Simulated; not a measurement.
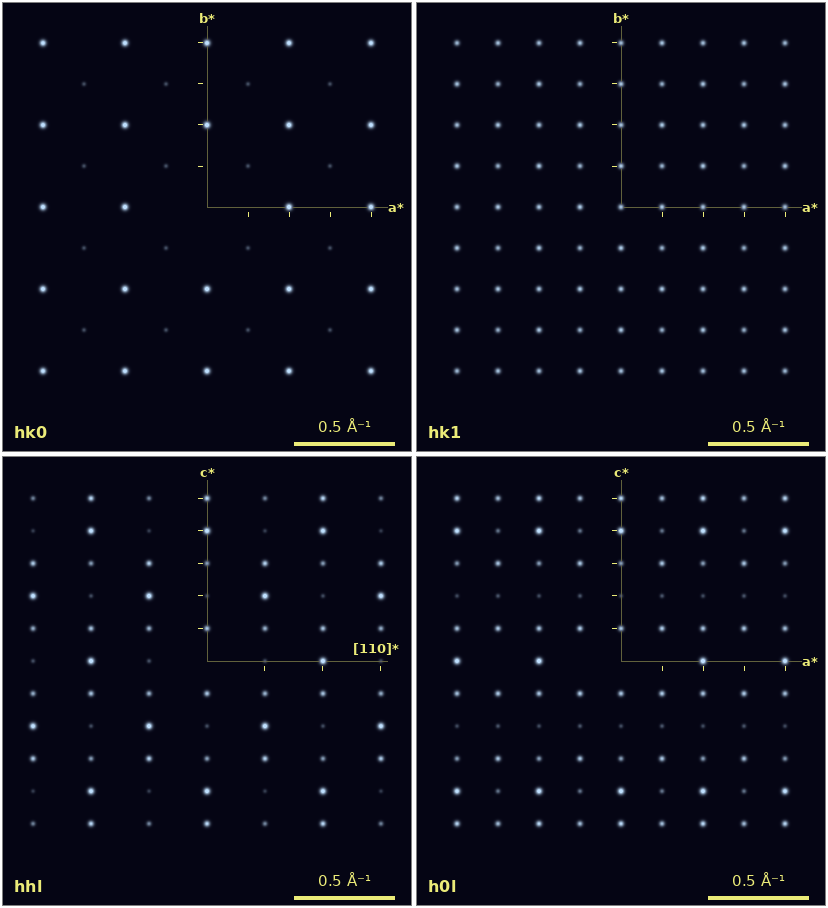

Simulated precession-type sections (neutrons; kinematic intensities, B = 0.5 Å²). The ticks mark integer indices of the conventional cell.

The compound is NdAs. Structure: the input geometry of an electronic-structure calculation (not necessarily at equilibrium); the starting structure was generated, so it need not be a known form of this composition.

Read the reciprocal cell and give the direct cell.

a* = 0.206, b* = 0.206, c* = 0.163 Å⁻¹; the cell is tetragonal with a = 4.86 Å, c = 6.13 Å.

Which reflection conditions do the layers show?

Reflections are present only under these conditions. hkl: no condition; hk0: h + k = 2n; h0l: no condition; hhl: no condition; h00: h = 2n; 00l: no condition. The lattice is primitive (P).

Which space groups fit?

The intensities have Laue symmetry 4/mmm (the hk0 layer shows 4mm, hk1 shows 4mm). With these conditions only P4/nmm (No. 129) fits.

Timing: the PBEsol cell relaxation behind this (4 atoms in its input) was stopped at its time limit after 2.7 min of wall time on 4 threads (processor not recorded). The program was a development build.
